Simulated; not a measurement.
## Band-structure calculation of KTaO3

The run: band-structure calculation of KTaO3 (Cmmm, 5 atoms in the cell). Method and program: DFT, PBE, plane waves, PAW, no spin polarisation.

The structure was built on a prototype by a generator; it need not be a known phase. The geometry comes from this level: r2SCAN (a point of a series of strains). It belongs to a series of runs on one base structure; here: shear_xy strain -1.5%. Figures and captions count atoms from 1; the log counts them from 0 in places.

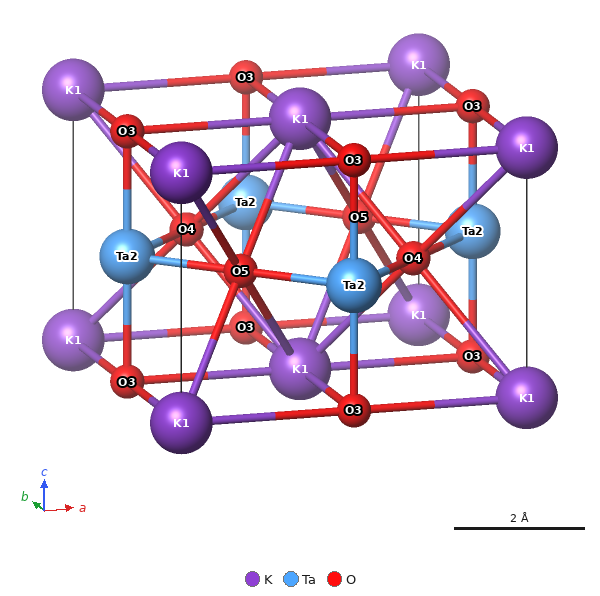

The input geometry (ball-and-stick view of the cell 2 times as large as that of the calculation, set on its symmetry axes, seen slightly off an axis; atoms are numbered from 1 in the order of the input).

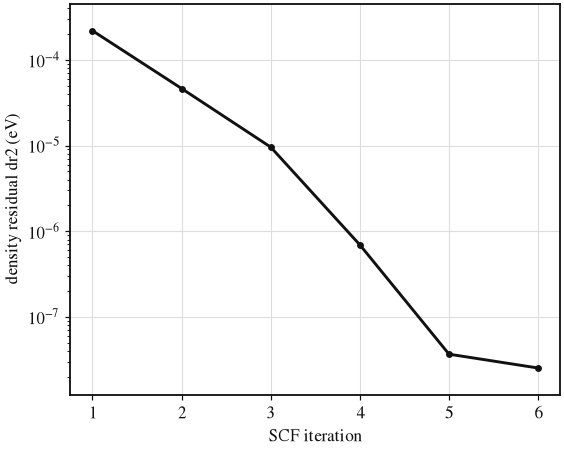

Convergence of the self-consistent field: density residual dr2 against the SCF iteration. The residual falls at every step.

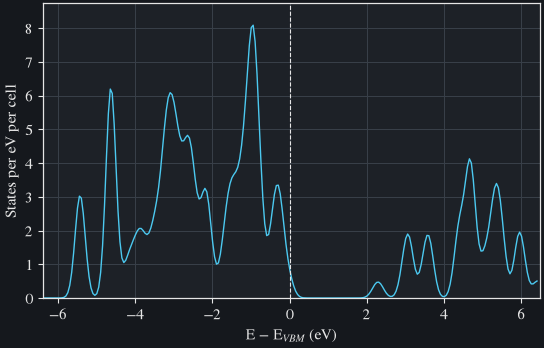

Density of states (the curve is built from the levels of the k mesh with Gaussians 0.3 eV wide, which also blur the band edges), with energies from the valence-band top. There is a gap of 2.19 eV on the k-point mesh. Small ripples come from the finite k-point mesh.

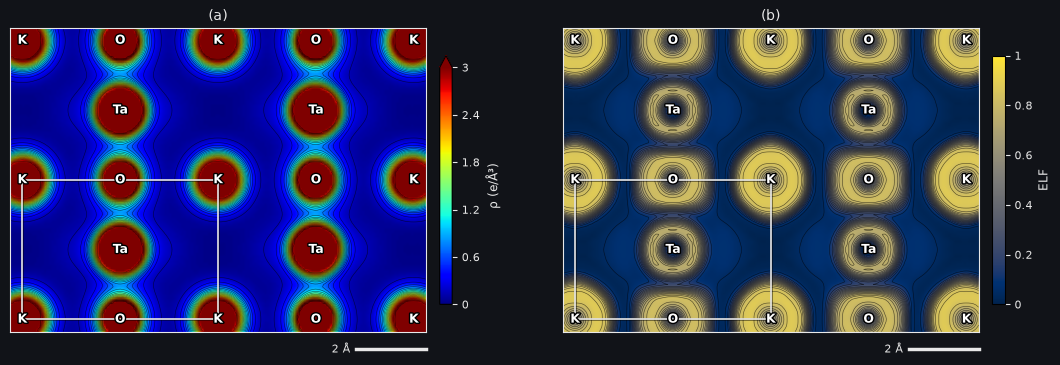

(a) valence electron density; (b) electron localisation function on the (010) plane of the conventional cell. The section cuts through K, Ta and O sites. Ta–O (2.00 Å): the density is about 0.87 e/Å³ at the midpoint; the ELF peaks at about 0.80 in the valence shell of O, 0.6 Å from its nucleus, and drops to about 0.20 between the two atoms. K–O (2.80 Å): ρ at the midpoint is about 0.11 e/Å³; the ELF is about 0.05 at the midpoint, which marks ionic bonding with no shared pair. Away from the nuclei the density in this plane falls to 0.02 e/Å³ at its lowest. The strong features right at K and Ta lie inside the PAW spheres (semicore, d or f shells) and say nothing about bonding. The fields are those of the smooth PAW valence density.

The input that produced these results follows, with the program's output.

### Input file
```yaml
crystal:
  lattice:
    - [3.990131103, -0.0299259833, 0.0]
    - [-0.0299259833, 3.990131103, 0.0]
    - [0.0, 0.0, 3.990131103]
  atoms:
    - { symbol: K, position: [0.0, 0.0, 0.0] }
    - { symbol: Ta, position: [0.5, 0.5, 0.5] }
    - { symbol: O, position: [0.5, 0.5, 0.0] }
    - { symbol: O, position: [0.5, 0.0, 0.5] }
    - { symbol: O, position: [0.0, 0.5, 0.5] }
kpoints:
  mp_grid: { grid: [6, 6, 6] }
  band_path:
    path: [[0.0, 0.0, 0.0], [0.0, 0.5, 0.0], [0.5, 0.5, 0.0], [0.5, 0.5, 0.5]]
    npoints: 1
hamiltonian:
  xc: pbe
scf:
  occupations: { method: fermi_dirac, width: 0.02 }
  n_extra_bands: 5
output:
  forces: true
  stress: true
  eigenvalues: true
  write_density: true
  write_potential: true
  elf: true
  volumetric_format: npy
```

Command:
```bash
dft run input.yaml --threads 2 --pin off --max-ram 2211MiB --backend cpu --events-out ev --progress --plain --runs-dir out
```

### The program's output
```
scf.n_extra_bands = 5 over 20 filled bands (N_el = 40.0): the run solves 25 bands
Engine: dft, x86_64-unknown-linux-gnu
Pseudopotentials: kind: paw
Pseudopotential: K, paw, valence charge 9, recommended cutoff 420 eV (normal), K.paw
Pseudopotential: Ta, paw, valence charge 13, recommended cutoff 420 eV (normal), Ta.paw
Pseudopotential: O, paw, valence charge 6, recommended cutoff 420 eV (normal), O.paw
Functional definition: PBE
  parameter kappa = 0.804
  parameter beta = 0.06672455060314922
  exchange = pbe_x(kappa = kappa, mu = beta*pi^2/3)
  correlation = pbe_c(beta = beta)
Crystal: 5 atoms, lattice volume = 63.524 Å³
Basis set: ecut = 420 eV, 1245 PW (Γ), exchange–correlation on 54×54×54 points (8 copies of the dense FFT grid, shifted against one another)
Bands: 25, of which v1, the nominal top of the filled ones, is band 20 counted from 1 (19 counted from 0)
Symmetry: 8 space group operations
Space group: Cmmm (ITA 65), of the structure as read, at distance tolerance 4.0e-5 Å
k-points: 52 of 216
Non-local potential: K, projectors of the file, l = 0: 3, l = 1: 2, l = 2: 2
Non-local potential: Ta, projectors of the file, l = 0: 3, l = 1: 2, l = 2: 2, l = 3: 1
Non-local potential: O, projectors of the file, l = 0: 2, l = 1: 2, l = 2: 1
PAW form: soft (Blöchl's): semilocal exchange-correlation on the pseudo side does not see the compensation charge
PAW one-centre angular grid: K, 110 points (default); XC on 64 Gauss nodes
PAW one-centre angular grid: Ta, 590 points (default); XC on 64 Gauss nodes
PAW one-centre angular grid: O, 110 points (default); XC on 64 Gauss nodes
Initial density: superposition of atomic densities (neutral atoms: chi_scale 0, normalization atom), corrected by the library's trained network
Initial wavefunctions: pseudopotential atomic-orbital guess
Functional: x = pbe(κ = 0.804, μ = 0.2195149727645171), c = pbe(β = 0.06672455060314922)
SCF iter   1: F=—  HF=-13178.196526 eV  |F-HF|=—  |Δ(HF+E_count)|=         —  Δρ=1.01e-3  dr2=2.19e-4  ethr=1.77e-3  ⟨swp⟩=6.7  Hψ=6533  notcnv=0
preconditioner: auto → Resta (q_TF=auto, 2.526 Å⁻¹)  ε∞=4.7  [insulator: Δε(μ)=2.182 eV  Ē_g=13.231 eV  σ=0.020 eV  W_gap=1.00  n_scr=18 (ndim 8)  ℏωp=25.5 eV  f_vac=0.016  D(μ)=0.00/eV (n_scr^D=0)  ε∞_Penn≈4.7]
SCF iter   2: F=—  HF=-13178.196985 eV  |F-HF|=—  |Δ(HF+E_count)|=   4.59e-4  Δρ=5.21e-4  dr2=4.63e-5  ethr=5.46e-7  ⟨swp⟩=2.0  Hψ=2827  notcnv=0  defer=12
SCF iter   3: F=—  HF=-13178.198313 eV  |F-HF|=—  |Δ(HF+E_count)|=   1.33e-3  Δρ=2.55e-4  dr2=9.58e-6  ethr=1.16e-7  ⟨swp⟩=2.4  Hψ=2039  notcnv=0  defer=12
SCF iter   4: F=—  HF=-13178.198364 eV  |F-HF|=—  |Δ(HF+E_count)|=   5.14e-5  Δρ=5.20e-5  dr2=6.93e-7  ethr=2.39e-8  ⟨swp⟩=2.7  Hψ=2321  notcnv=0  defer=12
iter 5 did not close the SCF: its close was put off for the readings that it lacked (scf_convergence_deferred on its scf_iter line)
SCF iter   5: F=-13178.198366 eV  HF=-13178.198366 eV  |F-HF|=2.36e-9  |Δ(HF+E_count)|=   1.82e-6  Δρ=7.41e-6  dr2=3.67e-8  ethr=1.73e-9  ⟨swp⟩=2.2  Hψ=2133  notcnv=0  defer=12
SCF iter   6: F=-13178.198366 eV  HF=-13178.198366 eV  |F-HF|=2.20e-8  |Δ(HF+E_count)|=   1.97e-8  Δρ=6.94e-6  dr2=2.53e-8  ethr=9.19e-11  ⟨swp⟩=9.2  Hψ=8758  notcnv=0
SCF 1 converged in 6 iterations: F = -13178.198366 eV  dr2 = 2.53e-8
  greatest PAW one-centre occupation: 0.999 electrons in one spin orbital (limit 2), on the Ta atom at site 1 (counted from 0), in its partial waves of l = 0
NSCF: frozen V_eff on 4 k-points
SCF converged after 6 iterations
Free energy (F): -13178.198366 eV
Harris-Foulkes:  -13178.198366 eV  (|F-HF|=2.20e-8)
Internal energy: -13178.198366 eV  (E = F + TS)
E sigma→0 (E₀):  -13178.198366 eV
Fermi energy:    9.885431 eV
--- Per-component energies (eV) ---
  E_band       = -252.599425
  E_kinetic    = 1146.517379
  E_local      = -2224.481579  (includes V_loc(G=0)·N_el)
  E_nonlocal   = 170.555461
  E_hartree    = 778.560276
  E_xc         = -576.174613
  E_vxc        = -652.960869  (∫ρ·V_xc dr)
  E_paw        = -9653.075996  (= ΣΔE_a)
  E_vpaw       = -249.358060  (= ΣTr[D̂ρ^β])
  E_aug_tail   = 0.007416  (compensation charges beyond the density's cutoff)
  E_ewald      = -2820.106711
  E_smearing   = -0.000000  (= −TS)
  E_closure    = 0.000000  (closes the sum)
  Σ components = -13178.198366   (vs F -13178.198366, Δ=0.00e0)
--- Forces (eV/Å), atoms counted from 1 ---
  atom   1  K      0.00000000    -0.00000000     0.00000000
  atom   2  Ta    -0.00000000    -0.00000000    -0.00000000
  atom   3  O      0.00000000    -0.00000000    -0.00000000
  atom   4  O      0.00000000    -0.00000000    -0.00000000
  atom   5  O     -0.00000000    -0.00000000     0.00000000
  max |Σ_I F_I| component: 6.06e-29 eV/Å
--- Stress (GPa, compression-positive) ---
        5.126649       1.506968       0.000000
        1.506968       5.126649       0.000000
        0.000000       0.000000       5.122820
  P = ⅓ Tr σ = 5.1254 GPa (51.254 kbar)
--- Band table (eV; the first three rows and the last of 52) ---
  k-point 0: bands = ["-58.7271", "-25.2533", "-25.2472", "-25.2409", "-18.5368", "-8.7502", "-8.0593", "-8.0573", "-2.0958", "-2.0857", "-2.0755", "6.3420", "6.3665", "6.3911", "7.6900", "7.7238", "7.7518", "8.1328", "8.1595", "8.1932", "10.9674", "10.9877", "11.0113", "15.3977", "15.5720"]
  k-point 1: bands = ["-58.7270", "-25.2699", "-25.2523", "-25.2400", "-18.5299", "-8.6819", "-8.0516", "-7.9043", "-2.0869", "-2.0654", "-2.0502", "5.6957", "6.3120", "6.3588", "7.3152", "7.3417", "7.4912", "7.6031", "8.0009", "8.0999", "11.0261", "11.7576", "11.7966", "15.5853", "15.8167"]
  k-point 2: bands = ["-58.7268", "-25.3144", "-25.2505", "-25.2382", "-18.5161", "-8.6439", "-8.0401", "-7.4389", "-2.0690", "-2.0451", "-1.9783", "4.1385", "6.2537", "6.2895", "6.7008", "6.7286", "6.8597", "7.3783", "7.9119", "8.0244", "11.1053", "13.1240", "13.1526", "15.6042", "16.6988"]
  k-point 51: bands = ["-58.7260", "-25.3321", "-25.3276", "-25.3227", "-18.4798", "-7.1344", "-7.1213", "-7.1057", "-2.3497", "-2.3424", "-2.3346", "3.2786", "3.4137", "3.4151", "4.8569", "4.8867", "4.9163", "8.7655", "8.7743", "8.7768", "15.2435", "15.2670", "15.2945", "17.6254", "17.6820"]
```

### File bands.tsv
```
# k_distance	band_0	band_1	band_2	band_3	band_4	band_5	band_6	band_7	band_8	band_9	band_10	band_11	band_12	band_13	band_14	band_15	band_16	band_17	band_18	band_19	band_20	band_21	band_22	band_23	band_24
# fermi_ev = 9.885431
# lock_threshold_ev = 1e-6
# [0, 0, 0] at k_distance = 0.000000
# [0, 0.5, 0] at k_distance = 0.787407
# [0.5, 0.5, 0] at k_distance = 1.574814
# [0.5, 0.5, 0.5] at k_distance = 2.362155
# levels_relative_to = fermi_ev
# free_energy_ev = -13178.198366
# largest_residual_norms_ev = 4.814e-4 1.201e-4 1.318e-4 1.274e-4 8.425e-4 7.215e-4 7.934e-4 8.400e-4 2.760e-4 3.174e-4 3.190e-4 1.460e-3 1.282e-3 1.514e-3 1.344e-3 1.047e-3 1.603e-3 1.219e-3 1.177e-3 1.255e-3 1.571e-3 1.365e-3 7.064e-4 1.013e-3 2.847e-3
0.000000	-68.612489	-35.138691	-35.132666	-35.126375	-28.422228	-18.635629	-17.944777	-17.942748	-11.981253	-11.971150	-11.960912	-3.543397	-3.518934	-3.494335	-2.195423	-2.161666	-2.133602	-1.752648	-1.725958	-1.692263	1.081938	1.102238	1.125838	5.512242	5.686603
0.787407	-68.612119	-35.222065	-35.129025	-35.128576	-28.394712	-18.535192	-17.921457	-17.028528	-11.932966	-11.932369	-11.826573	-6.524598	-3.644191	-3.643540	-3.417085	-3.416069	-3.230377	-2.615337	-1.948552	-1.948453	1.261387	3.927443	3.929642	5.727663	7.383068
1.574814	-68.611759	-35.221648	-35.212269	-35.125452	-28.380711	-18.174069	-17.105902	-17.075809	-11.975195	-11.957756	-11.866880	-6.598245	-6.484954	-5.638067	-3.947652	-3.902197	-2.746409	-2.541131	-2.523309	-1.150449	3.932885	4.001593	5.249503	6.585187	8.961121
2.362155	-68.611385	-35.217510	-35.213004	-35.208150	-28.365205	-17.019854	-17.006704	-16.991125	-12.235164	-12.227850	-12.220076	-6.606813	-6.471739	-6.470305	-5.028496	-4.998706	-4.969138	-1.119887	-1.111101	-1.108604	5.358076	5.381528	5.409023	7.740003	7.796590
```

### File rho_z.tsv
```
# z_ang	rho[e/angstrom^3]
# format = dft-planar-average/11
# lattice	3.990131103	-0.029925983	0.000000000
# lattice	-0.029925983	3.990131103	0.000000000
# lattice	0.000000000	0.000000000	3.990131103
# sites	5
# site	19	0.000000000	0.000000000	0.000000000
# site	73	1.980102560	1.980102560	1.995065551
# site	8	1.980102560	1.980102560	0.000000000
# site	8	1.995065551	-0.014962992	1.995065551
# site	8	-0.014962992	1.995065551	1.995065551
0.000000	8.801139e-1
0.147783	8.323471e-1
0.295565	7.008852e-1
0.443348	5.256307e-1
0.591131	3.636342e-1
0.738913	2.505677e-1
0.886696	1.936666e-1
1.034478	1.934241e-1
1.182261	2.623727e-1
1.330044	4.183553e-1
1.477826	6.678561e-1
1.625609	9.782800e-1
1.773392	1.257835e0
1.921174	1.415827e0
2.068957	1.415827e0
2.216740	1.257835e0
2.364522	9.782800e-1
2.512305	6.678561e-1
2.660087	4.183553e-1
2.807870	2.623727e-1
2.955653	1.934241e-1
3.103435	1.936666e-1
3.251218	2.505677e-1
3.399001	3.636342e-1
3.546783	5.256307e-1
3.694566	7.008852e-1
3.842348	8.323471e-1
```

### File v_z.tsv
```
# z_ang	v_es[eV]	v_tot[eV]
# format = dft-planar-average/11
# xc	pbe
# density_cutoff_ev	1680
# datasets	K=:simpson_from_first_knot:soft	Ta=:simpson_from_first_knot:soft	O=:simpson_from_first_knot:soft
# lattice	3.990131103	-0.029925983	0.000000000
# lattice	-0.029925983	3.990131103	0.000000000
# lattice	0.000000000	0.000000000	3.990131103
# sites	5
# site	19	0.000000000	0.000000000	0.000000000
# site	73	1.980102560	1.980102560	1.995065551
# site	8	1.980102560	1.980102560	0.000000000
# site	8	1.995065551	-0.014962992	1.995065551
# site	8	-0.014962992	1.995065551	1.995065551
0.000000	2.991738e0	-8.552881e0
0.147783	3.445544e0	-7.917270e0
0.295565	4.748994e0	-6.149814e0
0.443348	6.563317e0	-3.635421e0
0.591131	8.597090e0	-8.388543e-1
0.738913	1.002278e1	1.265817e0
0.886696	1.040467e1	1.947524e0
1.034478	9.899574e0	1.380572e0
1.182261	8.720269e0	-4.307830e-1
1.330044	6.629980e0	-3.783245e0
1.477826	3.185015e0	-8.681141e0
1.625609	-4.404883e-1	-1.362707e1
1.773392	-3.446343e0	-1.757866e1
1.921174	-5.201518e0	-1.981493e1
2.068957	-5.201518e0	-1.981493e1
2.216740	-3.446343e0	-1.757866e1
2.364522	-4.404883e-1	-1.362707e1
2.512305	3.185015e0	-8.681141e0
2.660087	6.629980e0	-3.783245e0
2.807870	8.720269e0	-4.307830e-1
2.955653	9.899574e0	1.380572e0
3.103435	1.040467e1	1.947524e0
3.251218	1.002278e1	1.265817e0
3.399001	8.597090e0	-8.388543e-1
3.546783	6.563317e0	-3.635421e0
3.694566	4.748994e0	-6.149814e0
3.842348	3.445544e0	-7.917270e0
```

### Results in brief

```json
{"quantity": "outcome", "value": "converged"}
{"quantity": "space group (tolerance 0.01 Å)", "value": "Cmmm (65)"}
{"quantity": "electrons treated", "value": "40"}
{"quantity": "free energy", "value": "−13178.1984 eV"}
{"quantity": "Fermi energy", "value": "9.885 eV"}
{"quantity": "gap on the k-point mesh", "value": "2.19 eV"}
{"quantity": "pressure", "value": "5.13 GPa"}
{"quantity": "largest force (length of the vector)", "value": "under 0.001 eV/Å"}
{"quantity": "hardware", "value": "2 threads of AMD EPYC (Zen 3), 64 GiB of memory available, shared host"}
{"quantity": "wall time", "value": "3.1 s (CPU time 5.3 s)"}
{"quantity": "peak memory", "value": "0.4 GiB"}
```

### Remarks

Spin–orbit coupling is left out, which matters for Ta. The cell is under a pressure of 5.1 GPa at this level, so it is not at its volume of zero pressure.
